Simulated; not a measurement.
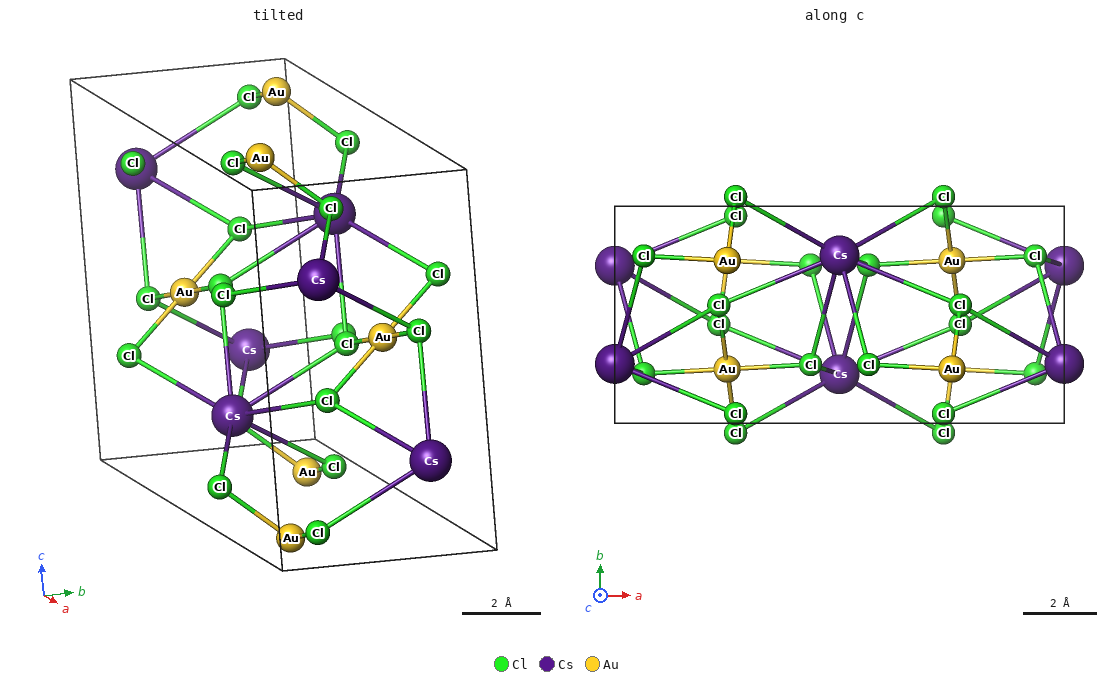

Drawn in the ball-and-stick manner and seen slightly off an axis and along the c axis. The frame is the conventional unit cell; atoms at its boundary are shown with their periodic copies. Cell: a = 12.71 Å, b = 6.00 Å, c = 9.92 Å, α = 90.00°, β = 102.42°, γ = 90.00°.

Where the cell comes from: a generated cell, made by putting these elements into a known structure type (the compound may or may not exist in this form). No relaxation was applied. It was run through an electronic-structure code as a DFT input.

Characterise what is shown.

Answer. Chemical formula CsAuCl4. Its lattice is base-centred monoclinic, its space group C2/c (No. 15). Cell content 4 Cs, 4 Au, 16 Cl; Z = 4. By contacts within bonding range, the coordination numbers are Cs 10, Au 4 and Cl 3 to 4 (mean 3.5).

Calculation details: DFT, PAW plane waves, r2SCAN; plane-wave cutoff 500 eV, k-points about 0.23 Å⁻¹ apart, Gaussian smearing of 0.25 eV, no spin polarisation.

Is it conducting or gapped at this level?

Answer. A semiconductor at this level, with a gap of 2.10 eV on the k-mesh.

List the Bader charges.

Answer. Cs +0.88 e; Au +0.83 e; Cl -0.43 e.

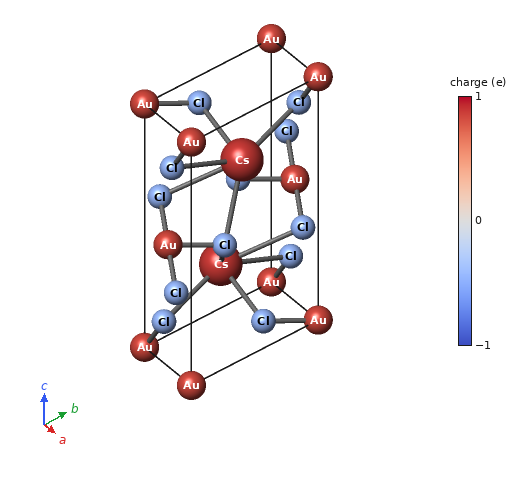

The atoms coloured by those charges. The run's cell of 12 atoms is drawn, so axes and origin can differ from the first picture.

Has the structure come to rest?

Answer. No. The largest force is 0.30 eV/Å, on Cl. The pressure is 0.2 GPa. The stress isn't hydrostatic: its largest component is 0.6 GPa in size.

The run behind this (12 atoms in its input) took 4.9 min on one thread (processor not recorded). The program was a development build.
